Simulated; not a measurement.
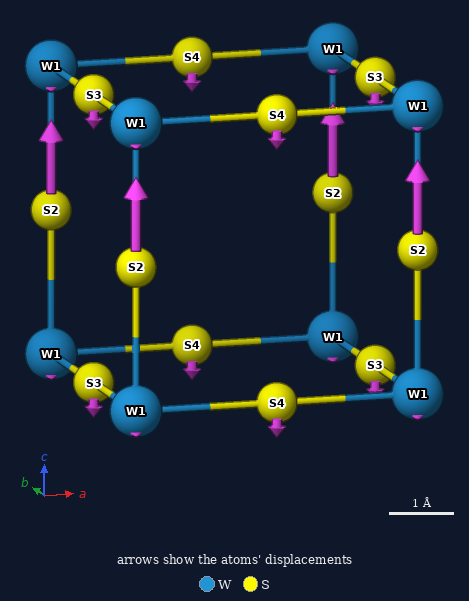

Lattice vibrations of solid WS₃ (a generated structure), at the zone centre. The optical levels lie at 91 (×3), 117 (×3), 387 (×3) cm⁻¹. One mode is drawn. The pink arrows give the relative displacements of the atoms. A ball-and-stick model of the cell of the calculation, seen slightly off an axis.

Method: DFT PBEsol, scalar-relativistic, plane waves, PAW. Settings: plane-wave cutoff 420 eV; k-point mesh 10 × 10 × 10; occupations fermi dirac; smearing width 0.15 eV; no spin polarisation.

The frequencies depend somewhat on the k-mesh and the smearing.

To which level does it belong?

The level at 387 cm⁻¹. This is the T₁u mode (triply degenerate; one member of the set is drawn), the highest optical level, infrared-active by symmetry. All motion is along c; of the bonds it mainly stretches S–W, some lengthening while others shorten; the kinetic energy is shared as S 97 %, W 3 %. In this calculation the crystal has no gap, so free carriers would screen its infrared response.

The PBEsol phonon run behind this took 3.3 min of wall time on 2 threads of Intel Xeon at 2.5 GHz (Skylake/Cascade Lake), with a peak memory of 1.7 GiB. The host was shared, so the time is rough. The program was a development build.
